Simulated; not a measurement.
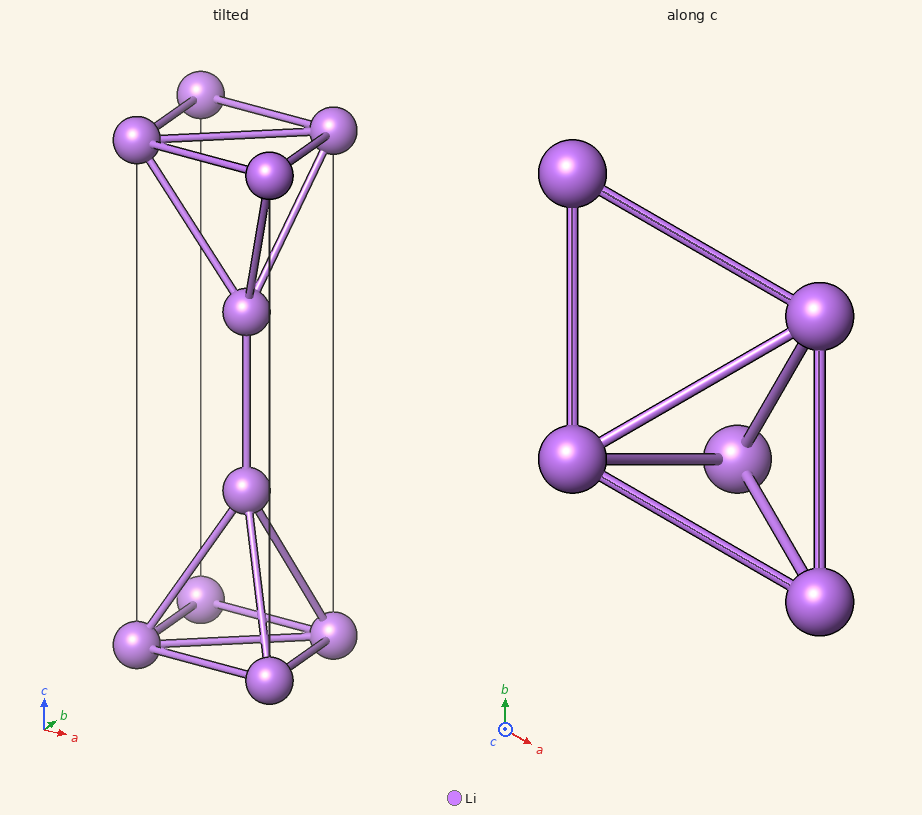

The crystal in a ball-and-stick representation, seen slightly off an axis and along the c axis. One conventional unit cell is framed, with atoms on its boundary repeated.

Li, space group P-6m2 (No. 187), a = 3.006 Å, b = 3.006 Å, c = 7.793 Å, α = 90.00°, β = 90.00°, γ = 120.00°. Origin of the cell: a structure type filled with this element by a generator (whether the element takes this form wasn't checked). Earlier steps of the study may have refined or changed the cell and positions. It was run through an electronic-structure code as a DFT input.

This one geometry was computed with an electronic-structure code (DFT, plane waves, PAW) at three levels of theory: PBE, LDA and r2SCAN.

### How does the band gap change with the level of theory?

All levels give a metal.

### Collect the results in a table.

| level | cutoff (eV) | k-mesh of the run's cell | gap (eV) | pressure (GPa) |
| --- | --- | --- | --- | --- |
| PBE | 420 | 18×18×6 | metal | 0.0 |
| LDA | 420 | 18×18×6 | metal | -0.9 |
| r2SCAN | 500 | 18×18×6 | metal | 0.5 |

Gaps are taken on the k-mesh, the band path or extra points of each run.

Wall-clock times with 3 atoms in the input: PBE single point, 2.6 min; LDA single point, 2.6 min; r2SCAN single point, 4.6 min. They ran on one thread of Arm Neoverse V2. This isn't a like-for-like benchmark. The hosts were shared, and the program was a development build.
